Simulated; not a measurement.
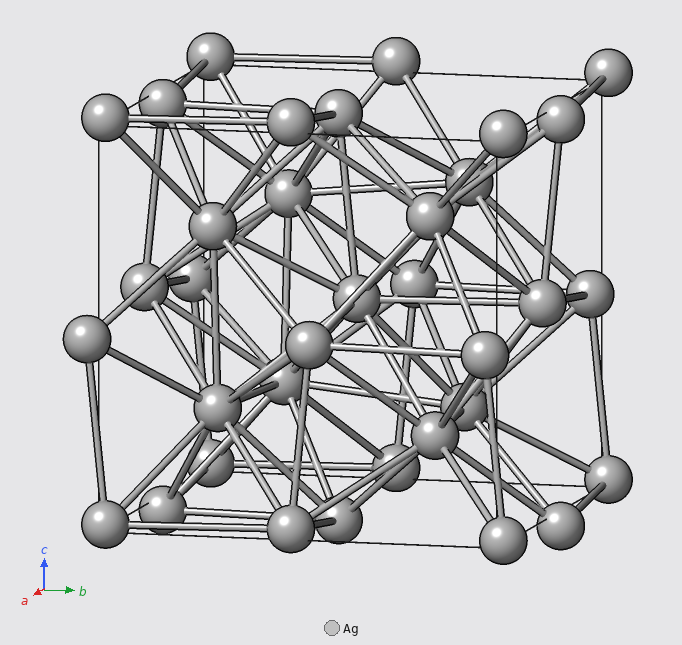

Drawn in the ball-and-stick manner and seen slightly off an axis. The frame is the conventional unit cell; atoms at its boundary are shown with their periodic copies.

Ag, space group I-43d (No. 220), a = 6.613 Å, b = 6.613 Å, c = 6.613 Å, α = 90.00°, β = 90.00°, γ = 90.00°. The structure was taken from a structure type filled with this element by a generator (whether the element takes this form wasn't checked). Earlier steps of the study, as a rule a relaxation of our own, may have changed the cell and positions, so they can lie some per cent off the listed ones. It went into a calculation with the program.

This one geometry was computed with an electronic-structure code (DFT, plane waves, PAW) at three levels of theory: r2SCAN, PBEsol and PBE.

Question: Which level gives the highest pressure at this volume, and what does that say about its equilibrium volume?

Answer: Highest: PBE (0.0 GPa), which points to the largest equilibrium volume. Lowest, with the smallest volume: PBEsol (-6.6 GPa). Levels within 0.5 GPa of each other can't be told apart.

Question: How does the band gap change with the level of theory?

Answer: All levels give a metal.

Question: Collect the results in a table.

Answer:
| level | cutoff (eV) | k-mesh of the run's cell | gap (eV) | pressure (GPa) |
| --- | --- | --- | --- | --- |
| r2SCAN | 500 | 8×8×8 | metal | -3.0 |
| PBEsol | 420 | 8×8×8 | metal | -6.6 |
| PBE | 420 | 8×8×8 | metal | 0.0 |

Gaps are taken on the k-mesh, the band path or extra points of each run.

Wall times with 8 atoms in the input: PBEsol single point, 4.3 min; PBE single point, 4.4 min; r2SCAN single point, 6 min. They ran on one thread of Arm Neoverse V2. Launch command: `dft run input.yaml --threads 1 --pin off --max-ram 2560MiB --backend cpu --events-out ev --progress --plain --runs-dir out`. Each time covers all that its run computed. The hosts were shared, and the program was a development build.
